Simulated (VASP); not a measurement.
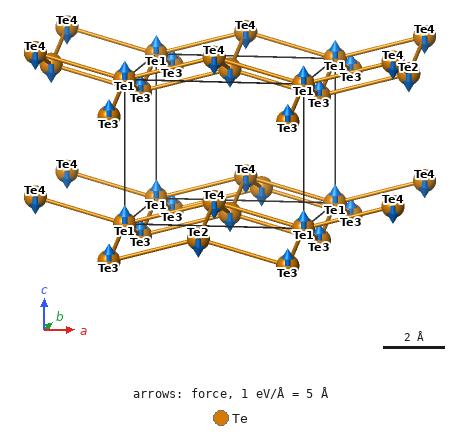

Starting geometry of crystalline Te (a generated structure, set up in Pmmn) with the computed forces as blue arrows. Style: ball-and-stick. Shown: the cell of the calculation, slightly off an axis.

The run lets the atoms move in a fixed cell. The cell is held at a strain of 2.0 % (uniaxial x).

Method: Kohn-Sham DFT of a periodic cell, PBE, VASP PAW PBE potentials, recommended in VASP 6.6.1.

Input
```
PREC     = Accurate       # precision mode
ENCUT    = 520            # plane-wave cutoff, eV
EDIFF    = 1E-7           # SCF threshold, eV
ISMEAR   = -1             # smearing method
SIGMA    = 0.05           # smearing width, eV
LREAL    = F              # projectors in reciprocal space
LASPH    = T              # aspherical terms in the spheres
NELM     = 80             # most SCF steps
ALGO     = Fast           # electronic algorithm
ISIF     = 2              # what is computed and relaxed
LWAVE    = F              # write WAVECAR
LCHARG   = F              # write CHGCAR
GGA      = PE             # functional
IBRION   = 2              # ionic algorithm
NSW      = 40             # ionic steps
EDIFFG   = -0.01          # ionic threshold
```

Command:
```bash
cat potpaw_PBE.64/Te/POTCAR > POTCAR
mpirun -np 1 vasp_std > vasp.out
```

What follows when this structure is relaxed?

Answer. It isn't relaxed: the largest force vector, on Te atoms, is 0.13 eV/Å. The atoms end up moving mostly along the starting forces (cosine between the two patterns 0.99). Over 6 geometry steps the energy falls by 11.8 meV per cell of the calculation. The largest force component goes from 0.13 to 0.0091 eV/Å. The largest moves, 0.057 Å, are those of Te3 and Te4. Te4 goes along −c. The cell stays as it was. Among the contacts that change: Te1–Te4 3.093 → 3.067 Å. Bond angles that change, for instance: Te3–Te2–Te3 149.5° → 153.2°. The space group stays Pmmn (No. 59).

Run time: the PBE relaxation behind this (4 atoms in its input) took 3.6 min of wall time on one MPI rank of Intel Xeon 6975P-C (Granite Rapids). The host was shared with other jobs.
